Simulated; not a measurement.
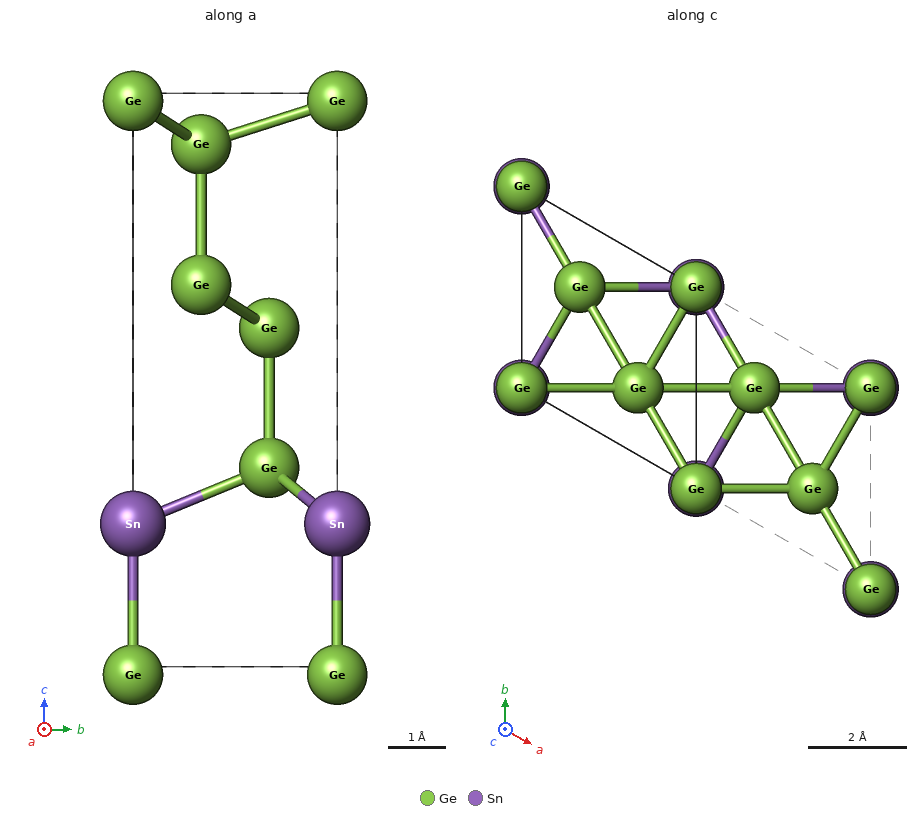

Ball-and-stick drawing of the structure, looking along the a axis and along the c axis. Shown are 2×1×1 repeats of the conventional unit cell, one of them outlined in solid lines.

SnGe₅, space group P3m1 (No. 156), a = 4.14 Å, b = 4.14 Å, c = 10.07 Å, α = 90.00°, β = 90.00°, γ = 120.00°.

The numbers come from an electronic-structure code, DFT, PBE with spin-orbit coupling, plane waves, PAW, using wavefunction cutoff 420 eV, k-point mesh 12×12×4, Fermi-Dirac smearing of 0.02 eV, no moments seeded, so the run stays non-magnetic, spinor wavefunctions.

> What is the band gap, if any?

No gap: in this calculation bands cross the Fermi level.

> Would the cell expand or shrink if it could?

The computed pressure is 2.4 GPa (compressed: it would expand). The stress isn't hydrostatic: its largest component is 2.9 GPa in size.

Source of the structure: a structure type filled with these elements by a generator (whether the compound takes this form wasn't checked). Earlier steps of the study, as a rule a relaxation of our own, may have changed the cell and positions, so they can lie some per cent off the listed ones. A calculation with the program used it as input.

Time and hardware: the run behind this (6 atoms in its input) needed 2.1 min on 4 threads of Arm Neoverse V1, with a peak memory of 2.3 GiB. Launch command: `dft run input.yaml --threads 4 --pin off --max-ram 6451MiB --backend cpu --events-out ev --progress --plain --runs-dir out`. The host was shared with other jobs. The program was a development build.
